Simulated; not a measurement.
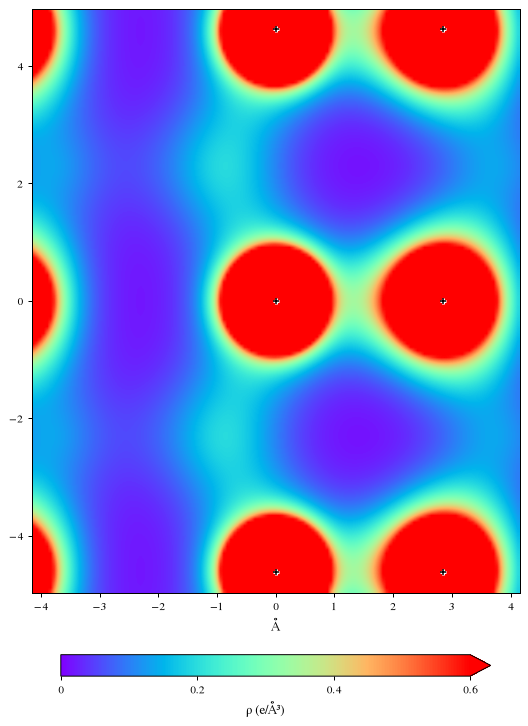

The valence electron density on a plane through atoms (crosses mark nuclei in the plane).

Level of theory: DFT, HSE06, plane waves, PAW.

Candidates:
A. InSb, a = 4.62 Å, b = 4.62 Å, c = 7.61 Å, α = 90.00°, β = 90.00°, γ = 120.00°. Space group P6₃mc; started from the wurtzite prototype, which need not be the ambient phase.
B. GeSe, a = 4.76 Å, b = 4.76 Å, c = 5.83 Å, α = 90.00°, β = 90.00°, γ = 120.00°. Space group P6₃mc; started from the wurtzite prototype, which need not be the ambient phase.

> Which system is this?

Candidate A: InSb on the (11̄0) plane of the conventional cell, which holds In and Sb. In–Sb (2.85 Å): the density is about 0.35 e/Å³ at the midpoint.

Of two timed runs behind this (HSE06 single point; inputs of 4 atoms), the shorter took 3.1 min of wall time and the longer 6 min, on 2 threads of Arm Neoverse V1. The hosts were shared with other jobs. The program was a development build.
